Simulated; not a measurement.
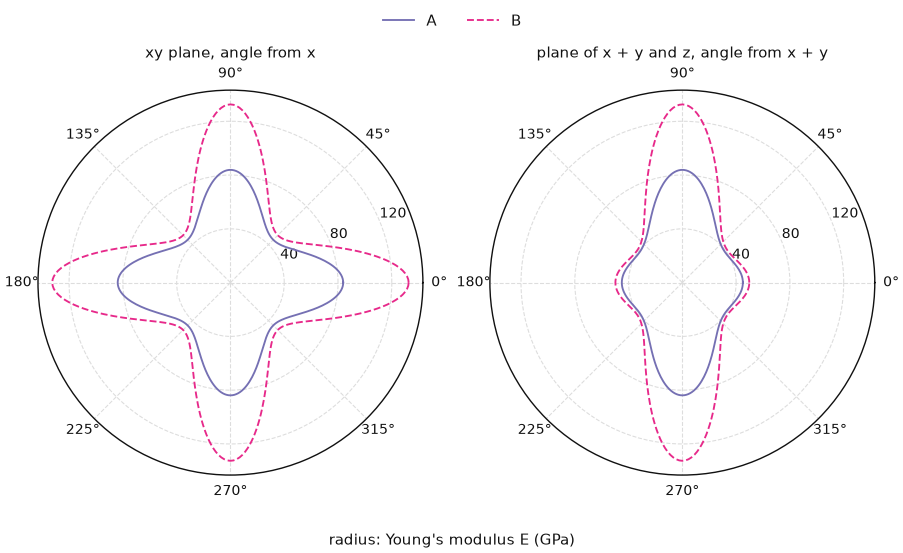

The figure compares two calculations of the directional Young's modulus. The first is for SrTe, space group Fm-3m (No. 225) (cell built by us, not taken from a database).

Starting cell:
```
CELL_PARAMETERS angstrom
0.00000 3.30387 3.30387
3.30387 0.00000 3.30387
3.30387 3.30387 0.00000
ATOMIC_POSITIONS crystal
Sr 0.50000 0.50000 0.50000
Te 0.00000 0.00000 0.00000
```

Computed with an electronic-structure code: plane-wave density functional theory, PAW datasets, Gaussian smearing 0.05 eV: elastic constants from the stress of strained cells with relaxed atoms, Voigt order in the Cartesian frame of the cell vectors, engineering shear strains. Level: PBEsol, no spin polarisation.

```tsv
setting	value
PAW set	soft_2
wave cutoff	420 eV
k mesh	8×8×8
```

In the second, Sr is replaced by Sn on all its sites, which gives SnTe in the same structure (cell of 31.08 Å³/atom against 36.06).

Q: Which of A and B is the second calculation, and what did the change do?

A: B. The bulk modulus rises from 35.6 to 47.6 GPa (+34 %), the shear modulus rises from 21.8 to 28.3 GPa (+30 %), the least Young's modulus over all directions rises from 39.0 to 41.2 GPa (+5.6 %) and the largest rises from 83.9 to 132.5 GPa (+58 %).

Timing: two timed runs behind this (PBEsol elastic-constant; inputs of 2 atoms) needed 11 s of wall time each, on 4 threads (processor not recorded). The program was a development build.
